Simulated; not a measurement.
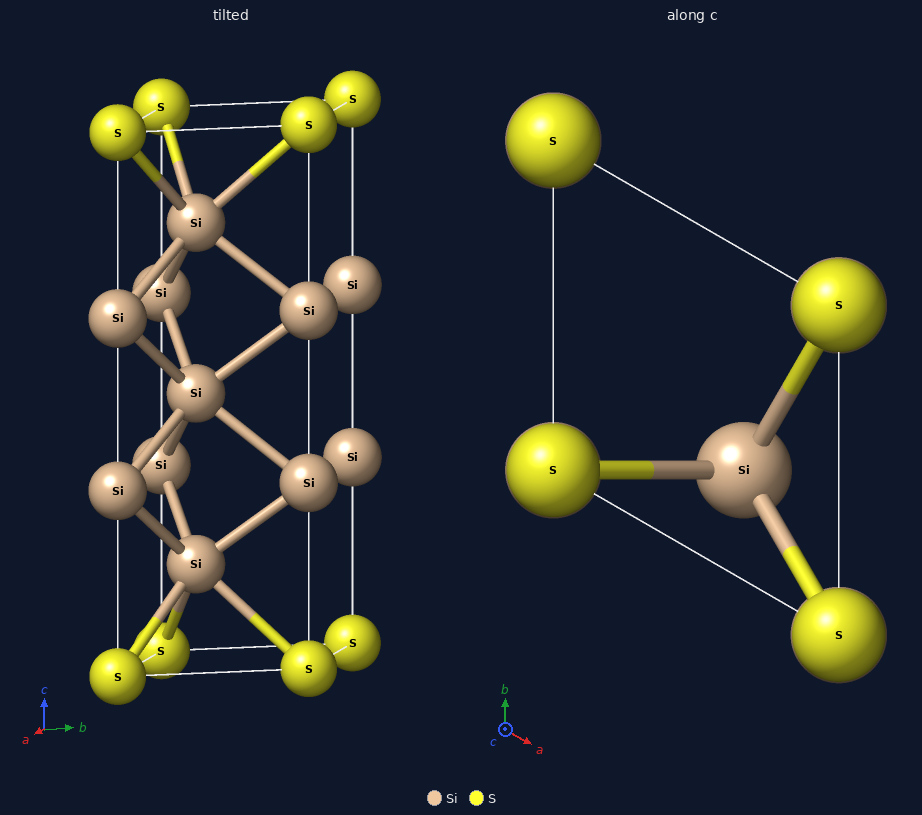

View slightly off an axis and along the c axis, drawn as a ball-and-stick model. The outline marks the conventional unit cell. Cell: a = 3.47 Å, b = 3.47 Å, c = 9.51 Å, α = 90.00°, β = 90.00°, γ = 120.00°.

Provenance: a structure type filled with these elements by a generator (whether the compound takes this form wasn't checked). Earlier steps of the study may have refined or changed the cell and positions. It went into a calculation with the program.

Notes on the structure:

Answer. The formula is Si5S. Space group P-6m2 (No. 187), lattice primitive hexagonal. Content of the cell: 5 Si, 1 S (Z = 1). S bonds to six Si in a trigonal prismatic arrangement at about 2.7 Å. Si takes three kinds of site: 2i with three Si and three S in a distorted trigonal prismatic arrangement (about 2.5 Å to Si, 2.7 Å to S); 2g with six Si in a distorted trigonal prismatic arrangement at about 2.5 Å; 1f with six Si in a distorted trigonal prismatic arrangement at about 2.5 Å. The bonds build a three-dimensional framework.

The numbers come from DFT PBE, scalar-relativistic, plane waves, PAW, using E_cut = 420 eV, a 12×12×4 grid in reciprocal space, Gaussian smearing of 0.1 eV, no spin polarisation.

Is the electronic structure metallic or gapped?

Answer. No gap: in this calculation bands cross the Fermi level.

What charge does Bader's analysis assign to each element?

Answer. Si -0.03 to +0.43 e; S -0.80 e.

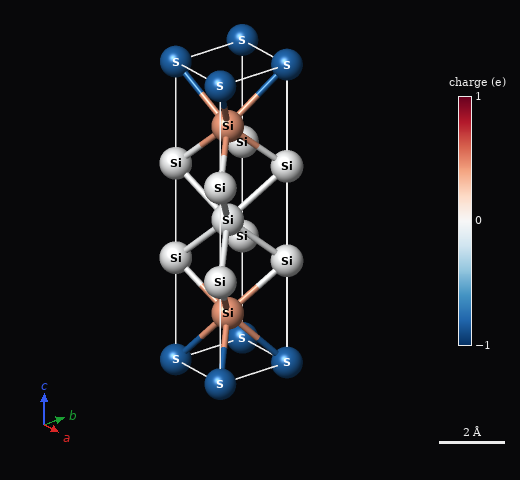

The atoms coloured by those charges. The run's cell of 6 atoms is drawn.

Does this geometry sit at a stationary point of the energy?

Answer. Yes. The largest force is 0.01 eV/Å. The pressure is 0.0 GPa, close to zero.

Timing: the PBE single point behind this (6 atoms in its input) took 58 s on one thread of Intel Xeon 6975P-C (Granite Rapids), with a peak memory of 0.53 GiB. Launch command: `dft run input.yaml --threads 1 --pin off --max-ram 2560MiB --backend cpu --events-out ev --progress --plain --runs-dir out`. The host was shared, so the time is rough. The program was a development build.
